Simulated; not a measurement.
Input of the run:

```
crystal:
  lattice:
    - [7.693367, 0.0, 0.0]
    - [0.0, 4.197295, 0.0]
    - [-1.227909, 0.0, 6.019742]
  atoms:
    - { symbol: O, position: [0.864, 0.25, 0.513] }
    - { symbol: O, position: [0.136, 0.75, 0.487] }
    - { symbol: O, position: [0.4, 0.25, 0.555] }
    - { symbol: O, position: [0.6, 0.75, 0.445] }
    - { symbol: Br, position: [0.8182, 0.75, 0.036] }
    - { symbol: Br, position: [0.1818, 0.25, 0.964] }
    - { symbol: Cd, position: [0.9092, 0.75, 0.6637] }
    - { symbol: Cd, position: [0.0908, 0.25, 0.3363] }
    - { symbol: Bi, position: [0.5954, 0.25, 0.3101] }
    - { symbol: Bi, position: [0.4046, 0.75, 0.6899] }
  symmetry: { tolerance: 0.0003 }
kpoints:
  mp_grid: { grid: [4, 6, 4], shift: [0, 0, 0] }
  band_path:
    path:
      - [0.0, 0.0, 0.0]
      - [0.0, -0.5, 0.0]
      - [0.5, -0.5, 0.0]
      - [0.5, 0.0, 0.0]
      - [0.0, 0.0, 0.0]
      - [0.5, 0.0, -0.5]
      - [0.5, -0.5, -0.5]
      - [0.0, -0.5, 0.0]
      - [0.0, -0.5, -0.5]
      - [0.0, 0.0, -0.5]
      - [0.0, 0.0, 0.0]
    npoints: 6
magnetization:
  spin_polarized: false
scf:
  occupations: { method: fermi_dirac }
  lower_state_search: "off"
  max_iter: 200
hamiltonian:
  pseudopotentials: { kind: paw }
  xc: pbe
basis:
  ecutwfc: 420
  fft_grid_basis: typed
output:
  forces: true
  stress: true
  eigenvalues: true
  bader: true
  populations: true
  elf: true
  write_potential: true
  volumetric_format: npy
  dos:
    e_range: [-12, 8]
    de: 0.05
    projected: { site_lists: { Bi: [Bi], Br: [Br], Cd: [Cd], O: [O] } }
checkpoint:
  read: saved_state
```

Predict the main features of the band structure. The path is Γ–Z–D–B–Γ–A–E–Z–C2–Y2–Γ.

The bands leave a gap. The gap along this path is 2.84 eV, from the valence-band top between D and B to the conduction-band bottom at B; the smallest direct gap, at B, is only slightly larger at 2.89 eV. The top valence band spans 0.4 eV and the lowest conduction band 1.2 eV. The direct gaps are 4.21 eV at D, 3.27 eV at Y2 and 4.22 eV at Z.

The structure was built from a prototype or by substitution, so it need not be a known phase. The atoms aren't at rest in this cell (largest force 1.0 eV/Å), so the relaxed material can differ. Spin-orbit coupling is left out, which matters for Bi.

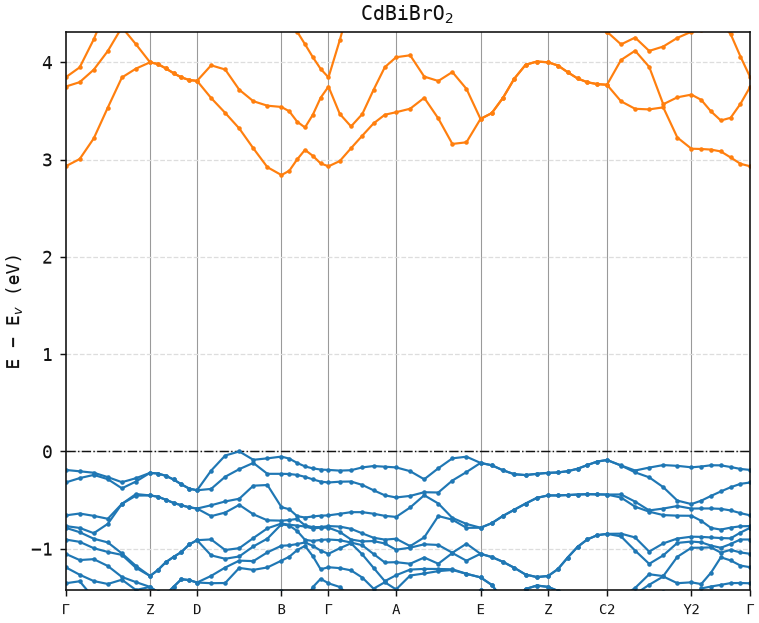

Band structure. Energies are counted from the top of the valence band. The path runs straight from each named point to the next. The path has few k points, so lines between them are rough.

Figure made from data computed with an electronic-structure code.

Cost: the run behind this (10 atoms in its input) took 2.5 min on one thread (processor not recorded). The program was a development build.
